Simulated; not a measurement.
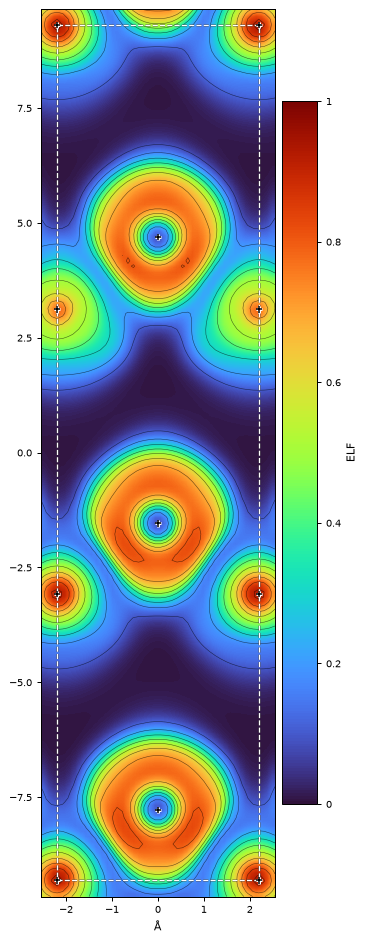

The ELF on a plane through atoms (crosses mark nuclei in the plane).

Computed with DFT PBE, scalar-relativistic, plane waves, PAW.

Candidates:
A. Cd2HgSe3, a = 4.40 Å, b = 4.40 Å, c = 18.63 Å, α = 90.00°, β = 90.00°, γ = 90.00°. Space group I-4m2; a structure generated by program, which may or may not match a known phase.
B. Te2Pd3, a = 3.98 Å, b = 3.98 Å, c = 6.63 Å, α = 90.00°, β = 90.00°, γ = 90.00°. Space group P-4m2; a structure generated by program, which may or may not match a known phase.
C. Al3Ga2P5, a = 3.89 Å, b = 3.89 Å, c = 27.53 Å, α = 90.00°, β = 90.00°, γ = 90.00°. Space group I-4m2; a structure generated by program, which may or may not match a known phase.

### Which candidate gave the map?

Candidate A: Cd2HgSe3 on the (010) plane of the conventional cell, which holds Cd, Hg and Se. Cd–Se (2.68 Å): the ELF is about 0.40 at the midpoint and 0.15 at its lowest between the atoms. Hg–Se (2.71 Å): the ELF is about 0.35 at the midpoint and 0.20 at its lowest between the atoms.

Wall time of the runs: PBE cell relaxation (10 atoms), 48 s on 4 threads; PBE single point (2 runs, 5 to 6 atoms), 70 s to 2.3 min each on 1 to 4 threads. They ran on various AMD EPYC and Intel Xeon processors. The times give a sense of scale, and aren't a controlled comparison. The hosts were shared, and the program was a development build.
